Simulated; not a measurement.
## What a change does: band-structure calculation on GeSi$_{3}$

System: GeSi$_{3}$ (4 atoms in the cell).
Method of run 1: DFT, r2SCAN, plane waves, PAW, no spin polarisation.

The structure was built on a prototype by a generator. The geometry comes from this level: r2SCAN (a point of a series of strains). Text and figures count atoms from 1; the logs count them from 0 in places.

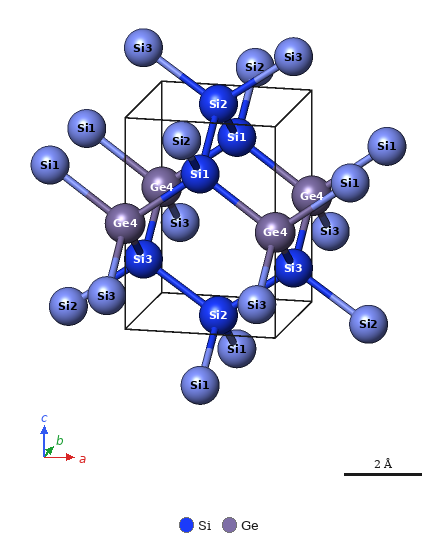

Fig. 1: The structure (ball-and-stick view of the cell of the calculation, seen slightly off an axis; neighbours outside the cell are drawn fainter; atoms are numbered from 1 in the order of the input).

## The input, run 1
```yaml
crystal:
  lattice:
    - [4.0389547665, 0.0, 0.0]
    - [0.0, 4.0389547665, 0.0]
    - [0.0, 0.0, 5.6964442879]
  atoms:
    - { symbol: Si, position: [0.5, 0.0, 0.7551083715] }
    - { symbol: Si, position: [0.5, 0.5, 0.0] }
    - { symbol: Si, position: [0.0, 0.5, 0.2448916285] }
    - { symbol: Ge, position: [0.0, 0.0, 0.5] }
kpoints:
  mp_grid: { grid: [6, 6, 6] }
  band_path:
    path:
      - [0.0, 0.0, 0.0]
      - [0.0, 0.5, 0.0]
      - [0.5, 0.5, 0.0]
      - [0.0, 0.0, 0.5]
      - [0.0, 0.5, 0.5]
      - [0.5, 0.5, 0.5]
    npoints: 1
hamiltonian:
  xc: r2scan
scf:
  occupations: { method: fixed }
  n_extra_bands: 5
output:
  forces: true
  stress: true
  eigenvalues: true
```

Hardware: 4 threads of an Arm (aarch64) CPU, shared host.

## Output, shortened to warnings, some set-up lines, iterations and results (run 1)
```
Basis set: ecut = 500 eV, 2397 PW (Γ), exchange–correlation on 120×120×180 points (64 copies of the dense FFT grid, shifted against one another)
Symmetry: 8 space group operations
k-points: 40 of 216 (time reversal used)
Initial density: superposition of atomic densities (neutral atoms: chi_scale 0, normalization atom), corrected by the library's trained network
[...]
SCF iter   1: F=—  HF=-6219.770221 eV  |F-HF|=—  |Δ(HF+E_count)|=         —  Δρ=4.59e-3  dr2=2.55e-2  dr2_τ=1.30e-2  ethr=1.77e-3  ⟨swp⟩=4.1  Hψ=3355  notcnv=0  defer=109
SCF iter   2: F=—  HF=-6219.780991 eV  |F-HF|=—  |Δ(HF+E_count)|=   1.08e-2  Δρ=2.03e-3  dr2=5.05e-3  dr2_τ=2.67e-5  ethr=9.80e-5  ⟨swp⟩=2.0  Hψ=1649  notcnv=0  defer=114
SCF iter   3: F=—  HF=-6219.779812 eV  |F-HF|=—  |Δ(HF+E_count)|=   1.18e-3  Δρ=1.13e-3  dr2=1.29e-3  dr2_τ=8.95e-6  ethr=1.94e-5  ⟨swp⟩=2.3  Hψ=1190  notcnv=0  defer=117
SCF iter   4: F=—  HF=-6219.779444 eV  |F-HF|=—  |Δ(HF+E_count)|=   3.68e-4  Δρ=1.68e-4  dr2=4.04e-5  dr2_τ=4.06e-7  ethr=4.96e-6  ⟨swp⟩=2.4  Hψ=1074  notcnv=0  defer=117
SCF iter   5: F=—  HF=-6219.779450 eV  |F-HF|=—  |Δ(HF+E_count)|=   6.84e-6  Δρ=4.03e-5  dr2=2.00e-6  dr2_τ=1.55e-8  ethr=1.55e-7  ⟨swp⟩=2.2  Hψ=1000  notcnv=0  defer=62
SCF iter   6: F=-6219.779452 eV  HF=-6219.779452 eV  |F-HF|=1.16e-8  |Δ(HF+E_count)|=   1.15e-6  Δρ=9.36e-6  dr2=6.55e-8  dr2_τ=1.72e-9  ethr=3.85e-10  ⟨swp⟩=9.1  Hψ=4600  …
SCF 1 converged in 6 iterations: F = -6219.779452 eV  dr2 = 6.55e-8
NSCF: frozen V_eff on 6 k-points
SCF converged after 6 iterations
Free energy (F): -6219.779452 eV
Harris-Foulkes:  -6219.779452 eV  (|F-HF|=1.16e-8)
Internal energy: -6219.779452 eV  (E = F + TS)
E sigma→0 (E₀):  -6219.779452 eV
Fermi energy:    5.513724 eV
--- Per-component energies (eV) ---
  E_band       = -185.610745
  E_kinetic    = 225.282192
  E_local      = -3050.107919  (includes V_loc(G=0)·N_el)
  E_nonlocal   = 492.764911
  E_hartree    = 1341.219416
  E_xc         = -220.328979
  E_vxc        = -212.673512  (∫ρ·V_xc dr)
  E_paw        = -3592.115505  (= ΣΔE_a)
  E_vpaw       = -332.845106  (= ΣTr[D̂ρ^β])
  E_aug_tail   = 0.000030  (compensation charges beyond the density's cutoff)
  E_vtau       = 9.529735  (kinetic-family band-sum trace: ∫τ·v_τ [+ j·A + Jᵃ·Aᵃ] dr)
  E_ewald      = -1415.178532
  E_core_change = -1.315065  (= ΣΔE_core)
  E_smearing   = -0.000000  (= −TS)
  E_closure    = 0.000000  (closes the sum)
  Σ components = -6219.779452   (vs F -6219.779452, Δ=0.00e0)
--- Forces (eV/Å), atoms counted from 1 ---
  atom   1  Si    -0.00000000     0.00000000    -0.00037496
  atom   2  Si     0.00000000     0.00000000     0.00000000
  atom   3  Si    -0.00000000     0.00000000     0.00037496
  atom   4  Ge     0.00000000     0.00000000     0.00000000
  max |Σ_I F_I| component: 2.78e-17 eV/Å
--- Stress (GPa, compression-positive) ---
       -8.081687       0.000000      -0.000000
        0.000000      -8.081687       0.000000
       -0.000000       0.000000      -8.025897
  P = ⅓ Tr σ = -8.0631 GPa (-80.631 kbar)
```

The input of run 2 differs as follows (lines with − go, lines with + come):
```diff
-  xc: r2scan
+  xc: pbe
-  occupations: { method: fixed }
+  occupations: { method: fermi_dirac, width: 0.02 }
```

What does this change do to the results?

The total energies belong to different methods, so their difference says nothing on which is more stable or more accurate. The gap on the mesh goes from 0.76 to 0.58 eV. The pressure goes from −8.06 to −6.15 GPa. The largest force goes from 0.000 to 0.072 eV/Å. The functional changes from r2SCAN to PBE. The SCF takes 7 iterations against 6. The default cutoff goes from 500 to 420 eV with the change. The plane waves at Γ go from 2397 to 1859.

## Output, shortened to warnings, some set-up lines, iterations and results (run 2)
```
Basis set: ecut = 420 eV, 1859 PW (Γ), exchange–correlation on 54×54×80 points (8 copies of the dense FFT grid, shifted against one another)
Symmetry: 8 space group operations
k-points: 40 of 216 (time reversal used)
Initial density: superposition of atomic densities (neutral atoms: chi_scale 0, normalization atom), corrected by the library's trained network
[...]
SCF iter   1: F=—  HF=-6202.165756 eV  |F-HF|=—  |Δ(HF+E_count)|=         —  Δρ=1.74e-3  dr2=3.35e-3  ethr=1.77e-3  ⟨swp⟩=6.9  Hψ=4285  notcnv=0
SCF iter   2: F=—  HF=-6202.165307 eV  |F-HF|=—  |Δ(HF+E_count)|=   4.49e-4  Δρ=1.06e-3  dr2=1.34e-3  ethr=1.29e-5  ⟨swp⟩=2.0  Hψ=1500  notcnv=0  defer=1
SCF iter   3: F=—  HF=-6202.165496 eV  |F-HF|=—  |Δ(HF+E_count)|=   1.89e-4  Δρ=5.64e-4  dr2=2.43e-4  ethr=5.17e-6  ⟨swp⟩=2.0  Hψ=1336  notcnv=0  defer=1
SCF iter   4: F=—  HF=-6202.165261 eV  |F-HF|=—  |Δ(HF+E_count)|=   2.34e-4  Δρ=1.96e-4  dr2=2.71e-5  ethr=9.33e-7  ⟨swp⟩=2.6  Hψ=1164  notcnv=0  defer=1
SCF iter   5: F=—  HF=-6202.165294 eV  |F-HF|=—  |Δ(HF+E_count)|=   3.24e-5  Δρ=5.24e-5  dr2=2.49e-6  ethr=1.04e-7  ⟨swp⟩=2.0  Hψ=1203  notcnv=0  defer=1
SCF iter   6: F=—  HF=-6202.165298 eV  |F-HF|=—  |Δ(HF+E_count)|=   4.52e-6  Δρ=2.68e-5  dr2=3.42e-7  ethr=9.56e-9  ⟨swp⟩=2.8  Hψ=1162  notcnv=0  defer=1
SCF iter   7: F=-6202.165298 eV  HF=-6202.165298 eV  |F-HF|=8.72e-8  |Δ(HF+E_count)|=   8.44e-8  Δρ=1.10e-5  dr2=4.83e-8  ethr=3.85e-10  ⟨swp⟩=6.9  Hψ=3413  notcnv=0
SCF 1 converged in 7 iterations: F = -6202.165298 eV  dr2 = 4.83e-8
NSCF: frozen V_eff on 6 k-points
SCF converged after 7 iterations
Free energy (F): -6202.165298 eV
Harris-Foulkes:  -6202.165298 eV  (|F-HF|=8.72e-8)
Internal energy: -6202.165298 eV  (E = F + TS)
E sigma→0 (E₀):  -6202.165298 eV
Fermi energy:    5.922286 eV
--- Per-component energies (eV) ---
  E_band       = -173.229791
  E_kinetic    = 225.705640
  E_local      = -3050.337401  (includes V_loc(G=0)·N_el)
  E_nonlocal   = 494.485737
  E_hartree    = 1338.936619
  E_xc         = -238.006587
  E_vxc        = -200.708412  (∫ρ·V_xc dr)
  E_paw        = -3557.771141  (= ΣΔE_a)
  E_vpaw       = -320.260464  (= ΣTr[D̂ρ^β])
  E_aug_tail   = 0.000368  (compensation charges beyond the density's cutoff)
  E_ewald      = -1415.178532
  E_smearing   = -0.000000  (= −TS)
  E_closure    = -0.000000  (closes the sum)
  Σ components = -6202.165298   (vs F -6202.165298, Δ=0.00e0)
--- Forces (eV/Å), atoms counted from 1 ---
  atom   1  Si    -0.00000000     0.00000000     0.07213122
  atom   2  Si     0.00000000     0.00000000     0.00000000
  atom   3  Si    -0.00000000     0.00000000    -0.07213122
  atom   4  Ge     0.00000000     0.00000000     0.00000000
  max |Σ_I F_I| component: 4.16e-17 eV/Å
--- Stress (GPa, compression-positive) ---
       -6.151889       0.000000      -0.000000
        0.000000      -6.151889       0.000000
       -0.000000       0.000000      -6.132048
  P = ⅓ Tr σ = -6.1453 GPa (-61.453 kbar)
```

## The two runs side by side

```csv
quantity,run 1,run 2
outcome,converged,converged
free energy per atom (eV),−1554.9449,−1550.5413
gap on the mesh (eV),0.76,0.58
pressure (GPa),−8.06,−6.15
largest force (eV/Å),0.000,0.072
SCF iterations,6,7
irreducible k-points,40,40
plane waves at Γ,2397,1859
wall time (shared host),9.3 s,4.4 s
```

For run 1: The cell is under a tension of 8.1 GPa at this level, so it is not at its volume of zero pressure. For run 2: The cell is under a tension of 6.1 GPa at this level, so it is not at its volume of zero pressure.
